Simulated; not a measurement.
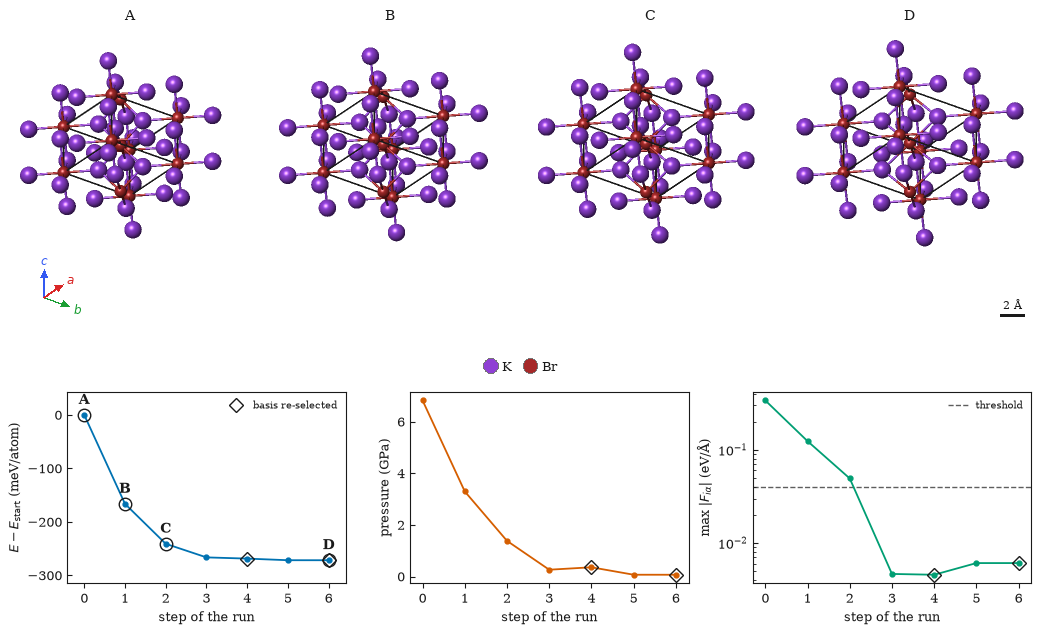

Frames of a relaxation of crystalline K2Br (built on the rutile_136 type) (coarse preliminary run), marked on the history of the run. Style: ball-and-stick. Shown: the cell of the calculation, from a free direction.

Case: anti-rutile type (P4_2/mnm, No. 136).

Computed with an electronic-structure code, DFT PBE, scalar-relativistic, plane waves, PAW. Settings: plane-wave cutoff 420 eV; k-point mesh 4 × 4 × 4; occupations gaussian; smearing width 0.1 eV; no spin polarisation; cell and atoms relaxed; force threshold 0.04 eV/Å; at most 70 steps.

> Describe the path.

The largest moves relative to the cell, 0.17 Å, are those of K atoms. Br stays in place. The volume changes by +43.4 %, with a = b 6.978 → 8.118 Å (+16.3 %), c 4.495 → 4.763 Å (+6.0 %). Some distances before and after: Br–K 2.952 → 3.377 Å, Br–K 3.020 → 3.345 Å. Among the angles between lasting bonds that change: K–Br–K 99.1° → 89.7°, Br–K–Br 99.1° → 89.7°, K–Br–K 80.9° → 90.3°. The space group stays P4_2/mnm (No. 136). Over 4 accepted moves (6 points after the start) the energy falls by 272 meV per atom. Largest force component: 0.34 eV/Å at the start, 0.0061 eV/Å at the end. The pressure goes from 6.83 to 0.07 GPa. At 2 points the geometry stayed and the basis and grid were re-selected for the new cell (energy shift of 2.3 meV per atom at most each time). Energy changes below include the shifts from bases selected anew. From step 0 to 1: K atoms move most (0.06 Å), volume +13.8 %, energy −166 meV per atom. From step 1 to 2: K atoms move most (0.04 Å), volume +11.7 %, energy −74.6 meV per atom. From step 2 to 6: K atoms move most (0.06 Å), volume +12.8 %, energy −30.7 meV per atom.

Time and hardware: the PBE cell relaxation behind this (6 atoms in its input) took 33 s on one thread of Intel Xeon 6975P-C (Granite Rapids), with a peak memory of 0.58 GiB. Launch command: `dft run input.yaml --threads 1 --pin off --max-ram 2560MiB --backend cpu --events-out ev --progress --plain --runs-dir out`. The host was shared with other jobs. The program was a development build.
